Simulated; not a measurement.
## BaSrTi2O6: band-structure calculation (part 2 of 2)

BaSrTi2O6 (P4/mmm, 10 atoms in the cell); DFT, PBE0, plane waves, PAW, no spin polarisation; cutoff 420 eV, 4×4×2 k-mesh, fixed occupations. The structure was built on a prototype by a generator; it need not be a known phase. The geometry comes from this level: r2SCAN.

Geometry of the input (Å; fractional positions):
```
3.9513  0.0000  0.0000
0.0000  3.9513  0.0000
0.0000  0.0000  7.8993
Ba 0.0000  0.0000  0.0000
Ti 0.5000  0.5000  0.2550
O  0.0000  0.5000  0.2583
O  0.5000  0.0000  0.2583
O  0.5000  0.5000  0.0000
Sr 0.0000  0.0000  0.5000
Ti 0.5000  0.5000  0.7450
O  0.0000  0.5000  0.7417
O  0.5000  0.0000  0.7417
O  0.5000  0.5000  0.5000
```

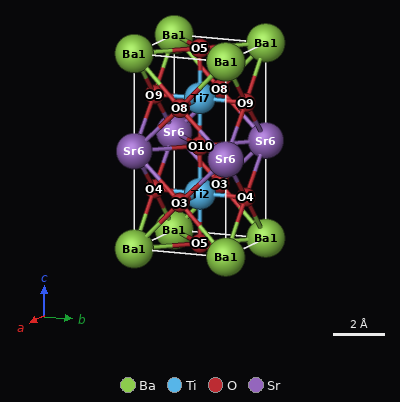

*The structure as given in the input (ball-and-stick view of the cell of the calculation, seen slightly off an axis; atoms are numbered from 1 in the order of the input).*

## Output, continued
```
  k-point 0: bands = ["-52.1340", "-52.1330", "-26.7844", "-26.7143", "-26.7090", "-26.7090", "-26.7048", "-26.7048", "-25.6603", "-17.2510", "-10.2122", "-10.0523", "-9.1679", "-9.1547", "-9.1152", "-8.7599", "-6.4020", "-6.4020", "-6.1491", "-1.3594", "-1.3594", "-1.2769", "4.1416", "5.7034", "5.7034", "5.7714", "5.7714", "6.0033", "6.3931", "6.7269", "6.7269", "6.7451", "7.5602", "7.5602", "7.5644", "8.0294", "8.0294", "8.5503", "8.5651", "8.5651", "12.7894", "12.7894", "12.7916", "12.9601", "14.8486", "14.8486"]
  k-point 1: bands = ["-52.1336", "-52.1332", "-26.7597", "-26.7384", "-26.7072", "-26.7072", "-26.7063", "-26.7063", "-25.6601", "-17.2515", "-10.1355", "-10.0391", "-9.1404", "-9.1296", "-9.1250", "-8.9376", "-6.4017", "-6.4017", "-6.1214", "-1.3616", "-1.3616", "-1.2909", "4.8745", "5.3057", "5.6083", "5.6083", "6.0104", "6.0104", "6.9069", "6.9069", "7.0823", "7.1381", "7.1381", "7.1714", "7.2418", "7.2427", "8.2199", "8.2199", "8.2780", "8.2780", "12.8621", "12.8859", "13.8137", "13.8137", "13.9594", "13.9594"]
  k-point 2: bands = ["-52.1334", "-52.1324", "-26.7796", "-26.7424", "-26.7352", "-26.7121", "-26.7068", "-26.7025", "-25.6497", "-17.1838", "-10.0952", "-9.9055", "-9.1465", "-9.0618", "-9.0486", "-8.9034", "-6.3733", "-6.2217", "-6.1995", "-1.3516", "-1.3142", "-1.2331", "4.0821", "4.6824", "5.1036", "5.1750", "5.7052", "5.7583", "5.8790", "6.3196", "6.9807", "6.9877", "7.0454", "7.1244", "7.2793", "7.3803", "7.4383", "8.1748", "8.2451", "8.2497", "12.8706", "13.8772", "13.8827", "13.9592", "14.8590", "15.0150"]
  k-point 11: bands = ["-52.1316", "-52.1313", "-26.7646", "-26.7646", "-26.7635", "-26.7635", "-26.7458", "-26.7292", "-25.6268", "-17.0211", "-9.2821", "-9.0929", "-9.0394", "-9.0394", "-8.8961", "-8.8961", "-6.5156", "-6.3665", "-6.3665", "-2.0131", "-2.0131", "-1.7312", "3.8680", "3.8849", "4.3431", "4.3479", "4.6037", "5.0688", "5.1072", "5.1072", "5.2106", "5.5227", "6.1958", "6.1958", "8.1225", "8.1225", "8.2343", "8.2343", "8.7297", "8.7629", "15.1933", "15.1933", "15.2008", "15.2008", "15.5229", "15.5263"]
```

## File bands.tsv
```
# k_distance	band_0	band_1	band_2	band_3	band_4	band_5	band_6	band_7	band_8	band_9	band_10	band_11	band_12	band_13	band_14	band_15	band_16	band_17	band_18	band_19	band_20	band_21	band_22	band_23	band_24	band_25	band_26	band_27	band_28	band_29	band_30	band_31	band_32	band_33	band_34	band_35	band_36	band_37	band_38	band_39	band_40	band_41	band_42	band_43	band_44	band_45
# fermi_ev = 8.785265
# lock_threshold_ev = 1e-6
# [0, 0, 0] at k_distance = 0.000000
# [0, 0.5, 0] at k_distance = 0.795078
# [0.5, 0.5, 0] at k_distance = 1.590156
# [0, 0, 0.5] at k_distance = 2.782828
# [0, 0.5, 0.5] at k_distance = 3.577906
# [0.5, 0.5, 0.5] at k_distance = 4.372984
# levels_relative_to = fermi_ev
# free_energy_ev = -17919.423440
# largest_residual_norms_ev = 3.760e-4 4.217e-4 3.512e-4 2.447e-4 2.559e-4 2.755e-4 3.679e-4 3.179e-4 2.654e-4 9.764e-5 5.201e-4 5.573e-4 6.211e-4 5.311e-4 5.280e-4 6.393e-4 3.632e-4 2.335e-4 3.535e-4 4.520e-4 4.976e-4 3.806e-4 1.476e-3 1.883e-3 1.756e-3 1.270e-3 2.015e-3 2.342e-3 1.233e-3 1.924e-3 1.773e-3 2.191e-3 1.861e-3 2.399e-3 1.924e-3 2.022e-3 1.308e-3 1.621e-3 1.521e-3 1.216e-3 2.786e-3 2.786e-3 2.736e-3 1.641e-3 1.158e-3 1.131e-3
0.000000	-60.919243	-60.918224	-35.569637	-35.499589	-35.494301	-35.494301	-35.490029	-35.490029	-34.445601	-26.036232	-18.997507	-18.837548	-17.953116	-17.939963	-17.900483	-17.545121	-15.187280	-15.187280	-14.934360	-10.144689	-10.144689	-10.062155	-4.643699	-3.081878	-3.081878	-3.013836	-3.013836	-2.781995	-2.392173	-2.058382	-2.058382	-2.040195	-1.225018	-1.225018	-1.220876	-0.755870	-0.755870	-0.234975	-0.220201	-0.220201	4.004111	4.004111	4.006367	4.174808	6.063319	6.063319
0.795078	-60.918291	-60.917256	-35.561890	-35.559630	-35.551612	-35.495477	-35.490178	-35.485858	-34.424471	-25.899706	-19.012831	-18.293444	-17.916147	-17.875569	-17.829480	-17.588452	-15.129581	-15.022768	-14.850551	-10.194343	-10.034955	-9.882691	-4.911730	-4.717503	-4.618074	-4.463827	-3.154883	-3.079216	-2.943812	-2.905795	-2.354033	-2.268795	-2.234691	-2.042731	-1.933698	-1.310232	-1.235607	-0.753835	-0.751649	-0.075172	4.170644	6.046748	6.052124	6.071024	6.084416	6.307832
1.590156	-60.917319	-60.916242	-35.554830	-35.551792	-35.551792	-35.546815	-35.546815	-35.491307	-34.412062	-25.806077	-18.316003	-17.886427	-17.886427	-17.606384	-17.606384	-17.600156	-15.315181	-15.176077	-15.176077	-10.779841	-10.779841	-10.445859	-5.097960	-4.905337	-4.702578	-4.450184	-4.449382	-4.430254	-3.418831	-3.418831	-3.239881	-2.941248	-2.941248	-1.929114	-1.079510	-1.079510	-0.077805	-0.005122	-0.005122	0.000000	6.066236	6.066236	6.620369	6.861326	6.864733	6.864733
2.782828	-60.918820	-60.918475	-35.545014	-35.523644	-35.492490	-35.492490	-35.491521	-35.491521	-34.445376	-26.036778	-18.920789	-18.824366	-17.925708	-17.914880	-17.910249	-17.722864	-15.187009	-15.187009	-14.906708	-10.146824	-10.146824	-10.076167	-3.910763	-3.479598	-3.176964	-3.176964	-2.774863	-2.774863	-1.878329	-1.878329	-1.702956	-1.647141	-1.647141	-1.613879	-1.543417	-1.542557	-0.565367	-0.565367	-0.507247	-0.507247	4.076818	4.100595	5.028385	5.028385	5.174131	5.174131
3.577906	-60.917855	-60.917493	-35.559663	-35.553954	-35.535514	-35.518854	-35.488327	-35.487361	-34.424455	-25.900083	-18.807699	-18.570441	-17.882948	-17.802524	-17.761670	-17.705257	-15.129262	-15.020765	-14.858923	-10.209220	-10.051923	-9.885886	-4.688861	-4.674752	-4.177279	-3.787132	-3.766699	-3.594726	-3.146377	-2.939829	-2.664095	-2.533293	-1.850561	-1.577442	-1.500322	-1.475381	-1.335810	-1.224757	-0.715995	-0.491596	5.110068	5.245935	6.058483	6.064408	6.210928	6.241301
4.372984	-60.916894	-60.916519	-35.549869	-35.549869	-35.548740	-35.548740	-35.531024	-35.514428	-34.412047	-25.806346	-18.067397	-17.878154	-17.824655	-17.824655	-17.681360	-17.681360	-15.300835	-15.151718	-15.151718	-10.798339	-10.798339	-10.516501	-4.917312	-4.900407	-4.442165	-4.437401	-4.181591	-3.716507	-3.678114	-3.678114	-3.574673	-3.262540	-2.589470	-2.589470	-0.662802	-0.662802	-0.550961	-0.550961	-0.055591	-0.022379	6.408032	6.408032	6.415495	6.415495	6.737661	6.741046
```

## File rho_z.tsv
```
# z_ang	rho[e/angstrom^3]
# format = dft-planar-average/11
# lattice	3.951302002	0.000000000	0.000000000
# lattice	0.000000000	3.951302002	0.000000000
# lattice	0.000000000	0.000000000	7.899283911
# sites	10
# site	56	0.000000000	0.000000000	0.000000000
# site	22	1.975651001	1.975651001	2.014690885
# site	8	0.000000000	1.975651001	2.040424965
# site	8	1.975651001	0.000000000	2.040424965
# site	8	1.975651001	1.975651001	0.000000000
# site	38	0.000000000	0.000000000	3.949641956
# site	22	1.975651001	1.975651001	5.884593026
# site	8	0.000000000	1.975651001	5.858858946
# site	8	1.975651001	0.000000000	5.858858946
# site	8	1.975651001	1.975651001	3.949641956
0.000000	7.664969e-1
0.146283	7.339052e-1
0.292566	6.470544e-1
0.438849	5.331360e-1
0.585132	4.207429e-1
0.731415	3.244598e-1
0.877698	2.518730e-1
1.023981	2.153400e-1
1.170264	2.301757e-1
1.316547	3.239299e-1
1.462830	5.316219e-1
1.609113	8.582993e-1
1.755396	1.225104e0
1.901679	1.496914e0
2.047962	1.578250e0
2.194246	1.443849e0
2.340529	1.133141e0
2.486812	7.602313e-1
2.633095	4.602864e-1
2.779378	2.888971e-1
2.925661	2.227971e-1
3.071944	2.295406e-1
3.218227	2.949743e-1
3.364510	4.115014e-1
3.510793	5.627385e-1
3.657076	7.116558e-1
3.803359	8.149970e-1
3.949642	8.506908e-1
4.095925	8.149970e-1
4.242208	7.116558e-1
4.388491	5.627385e-1
4.534774	4.115014e-1
4.681057	2.949743e-1
4.827340	2.295406e-1
4.973623	2.227971e-1
5.119906	2.888971e-1
5.266189	4.602864e-1
5.412472	7.602313e-1
5.558755	1.133141e0
5.705038	1.443849e0
5.851321	1.578250e0
5.997604	1.496914e0
6.143887	1.225104e0
6.290171	8.582993e-1
6.436454	5.316219e-1
6.582737	3.239299e-1
6.729020	2.301757e-1
6.875303	2.153400e-1
7.021586	2.518730e-1
7.167869	3.244598e-1
7.314152	4.207429e-1
7.460435	5.331360e-1
7.606718	6.470544e-1
7.753001	7.339052e-1
```

## File v_z.tsv
```
# z_ang	v_es[eV]	v_tot[eV]
# format = dft-planar-average/11
# xc	pbe0
# density_cutoff_ev	1680
# datasets	Ba=:simpson_from_first_knot:soft:fock:shift=0	Ti=:simpson_from_first_knot:soft:fock:shift=0	O=:simpson_from_first_knot:soft:fock:shift=0	Sr=:simpson_from_first_knot:soft:fock:shift=0
# lattice	3.951302002	0.000000000	0.000000000
# lattice	0.000000000	3.951302002	0.000000000
# lattice	0.000000000	0.000000000	7.899283911
# sites	10
# site	56	0.000000000	0.000000000	0.000000000
# site	22	1.975651001	1.975651001	2.014690885
# site	8	0.000000000	1.975651001	2.040424965
# site	8	1.975651001	0.000000000	2.040424965
# site	8	1.975651001	1.975651001	0.000000000
# site	38	0.000000000	0.000000000	3.949641956
# site	22	1.975651001	1.975651001	5.884593026
# site	8	0.000000000	1.975651001	5.858858946
# site	8	1.975651001	0.000000000	5.858858946
# site	8	1.975651001	1.975651001	3.949641956
0.000000	5.497582e-1	-9.483694e0
0.146283	1.001068e0	-8.921007e0
0.292566	2.271119e0	-7.315664e0
0.438849	4.092689e0	-4.986238e0
0.585132	6.256497e0	-2.193075e0
0.731415	8.182226e0	3.236549e-1
0.877698	9.487906e0	2.054983e0
1.023981	1.029258e1	2.982685e0
1.170264	1.024336e1	2.931955e0
1.316547	9.283742e0	1.484905e0
1.462830	6.962460e0	-1.737302e0
1.609113	4.038954e0	-5.554163e0
1.755396	1.573664e0	-8.734565e0
1.901679	-1.458097e-1	-1.088812e1
2.047962	-6.714422e-1	-1.154166e1
2.194246	9.645036e-2	-1.057634e1
2.340529	2.027765e0	-8.127680e0
2.486812	4.661981e0	-4.696665e0
2.633095	7.669459e0	-7.388157e-1
2.779378	9.844026e0	2.261690e0
2.925661	1.062390e1	3.341247e0
3.071944	1.052821e1	3.289069e0
3.218227	9.340046e0	1.842380e0
3.364510	6.607416e0	-1.381922e0
3.510793	2.750532e0	-5.806708e0
3.657076	-1.041612e0	-1.013520e1
3.803359	-3.872845e0	-1.333728e1
3.949642	-4.898810e0	-1.450230e1
4.095925	-3.872845e0	-1.333728e1
4.242208	-1.041612e0	-1.013520e1
4.388491	2.750532e0	-5.806708e0
4.534774	6.607416e0	-1.381922e0
4.681057	9.340046e0	1.842380e0
4.827340	1.052821e1	3.289069e0
4.973623	1.062390e1	3.341247e0
5.119906	9.844026e0	2.261690e0
5.266189	7.669459e0	-7.388157e-1
5.412472	4.661981e0	-4.696665e0
5.558755	2.027765e0	-8.127680e0
5.705038	9.645036e-2	-1.057634e1
5.851321	-6.714422e-1	-1.154166e1
5.997604	-1.458097e-1	-1.088812e1
6.143887	1.573664e0	-8.734565e0
6.290171	4.038954e0	-5.554163e0
6.436454	6.962460e0	-1.737302e0
6.582737	9.283742e0	1.484905e0
6.729020	1.024336e1	2.931955e0
6.875303	1.029258e1	2.982685e0
7.021586	9.487906e0	2.054983e0
7.167869	8.182226e0	3.236549e-1
7.314152	6.256497e0	-2.193075e0
7.460435	4.092689e0	-4.986238e0
7.606718	2.271119e0	-7.315664e0
7.753001	1.001068e0	-8.921007e0
```

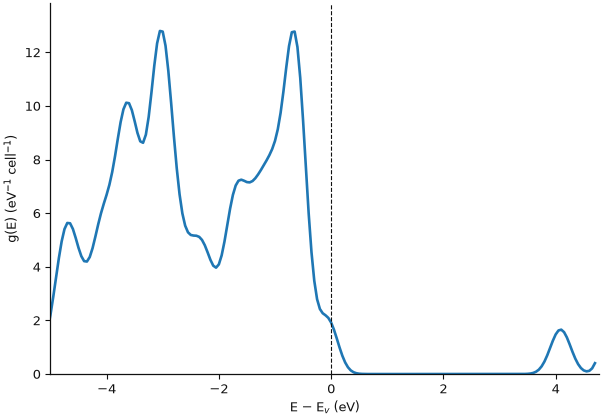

*Density of states (the curve is built from the levels of the k mesh with Gaussians 0.4 eV wide, which also blur the band edges), with energies from the valence-band top.*

There is a gap of 4.00 eV on the k-point mesh. Small ripples come from the finite k-point mesh.

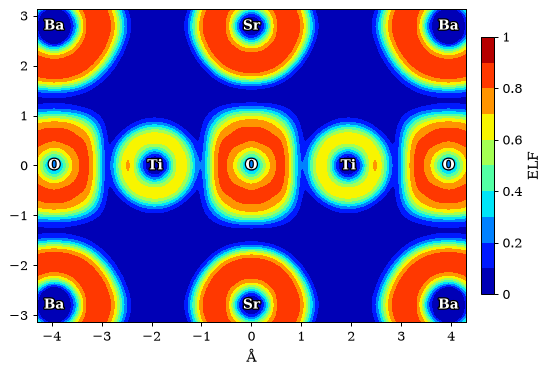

*ELF on the (11̄0) plane of the conventional cell.*

Ti–O (1.93 Å): the ELF is about 0.20 at the midpoint. The strong features right at Ba, Ti and Sr lie inside the PAW spheres (semicore, d or f shells) and say nothing about bonding. In a PAW calculation such maps are meaningful between the atoms, not at the nuclei.

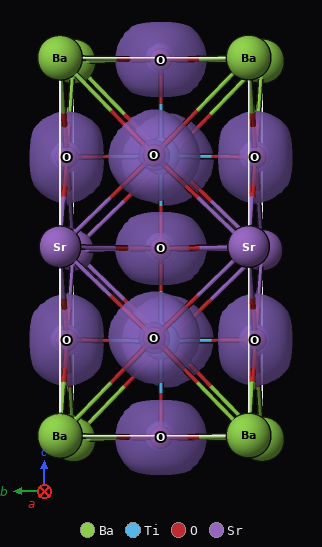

*Isosurface of the electron localisation function at 0.65 (purple), seen at an oblique angle. Core shells and regions of very low density are left out. Sticks mark near contacts. The outline is the cell set on symmetry axes.*

Along the contacts the grid gives the following. Ti–O (1.93 Å): the ELF is about 0.20 at the midpoint. Sr–O (2.75 Å): the ELF is about 0.05 at the midpoint, which marks a largely ionic contact.

Timing: the PBE0 single point behind this (10 atoms in its input) took 35 s of wall time on one NVIDIA H100 GPU, with 2 threads of AMD EPYC 7R13 (Zen 3). The host was shared, so the time is rough. The program was a development build.
